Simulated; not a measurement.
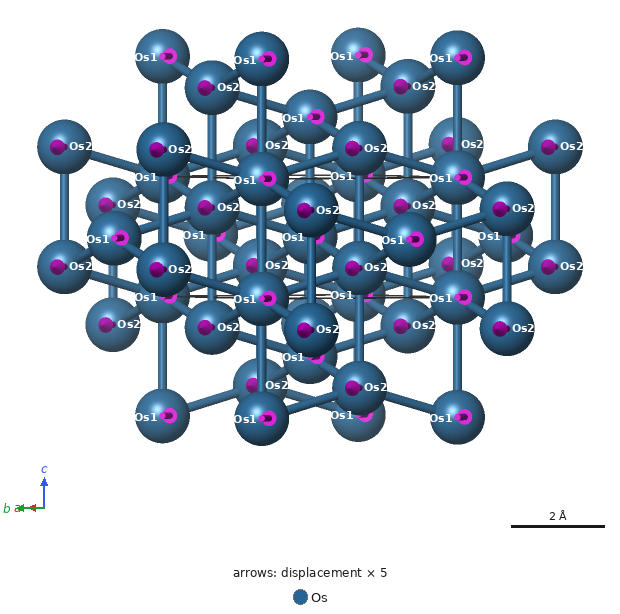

A relaxation of solid Os (a generated structure, set up in I4_1/amd). The starting structure is drawn; purple arrows show the displacements (the part carried along by the change of the cell is left out), 5 times their true length.

Style: ball-and-stick. Shown: the conventional cell (2 times the calculation's cell), from a free direction. Lengths and directions refer to the drawn axes.

Phase: beta-Sn type.

Method: DFT, PBEsol, plane waves (420 eV) with PAW, scalar-relativistic.

Input file:
```yaml
crystal:
  lattice:
    - [-2.3783518416, 2.3783518416, 1.2985801055]
    - [2.3783518416, -2.3783518416, 1.2985801055]
    - [2.3783518416, 2.3783518416, -1.2985801055]
  atoms:
    - { symbol: Os, position: [0.0, 0.0, 0.0] }
    - { symbol: Os, position: [0.75, 0.25, 0.5] }
hamiltonian:
  xc: pbesol
  pseudopotentials:
    kind: paw
    paw:
      Os: "pseudopotentials/Os.paw"
basis:
  ecutwfc: 420
  fft_grid_basis: typed
kpoints:
  mp_grid: { grid: [14, 14, 9], shift: [0, 0, 0] }
magnetization:
  spin_polarized: false
scf:
  occupations: { method: fermi_dirac, width: 0.1 }
relax:
  max_steps: 60
  f_tol: 0.01
  cell: {}
```

### Describe the change and its energy.

The largest moves relative to the cell, 0.16 Å, are those of Os1 and Os2. Os2 goes along [−1 1 0]. Cell: a = b 4.757 → 5.026 Å (+5.7 %), c 2.597 → 2.754 Å (+6.0 %), α 90.0° → 105.9°, β 90.0° → 105.9°, γ 90.0° → 105.3°. Volume +1.9 %. Some distances before and after: Os1–Os1 3.605 → 2.721 Å, Os1–Os2 3.074 → 2.564 Å, Os1–Os2 (another image) 2.465 → 2.685 Å, Os1–Os1 (another image) 2.597 → 2.754 Å. New near contacts form: Os1–Os1 (3.61 → 2.72 Å), Os2–Os2 (3.61 → 2.72 Å). Bond angles that change, for instance: Os2–Os1–Os2 94.0° → 60.9°, Os1–Os1–Os2 105.3° → 122.5°, Os1–Os1–Os2 74.7° → 57.5°. The space group (tolerance 0.01 Å) goes from I4_1/amd (No. 141) to Cmcm (No. 63). The energy falls by 930 meV per atom in 16 accepted moves (20 points after the start). Largest force component: 0.0098 eV/Å at the start, under 0.0001 eV/Å at the end. Pressure: 23.41 GPa at the start and −0.02 GPa at the end. The line search rejected the trial steps at points 1, 13 of the run, counted from 0. At 2 points the geometry stayed and the basis and grid were re-selected for the new cell (energy shift of 34.7 meV per atom at most each time). The program noted that a PAW file was made for another functional than the run's.

Timing: the PBEsol relaxation behind this (2 atoms in its input) needed 3 min of wall time on 2 threads (processor not recorded). The program was a development build.
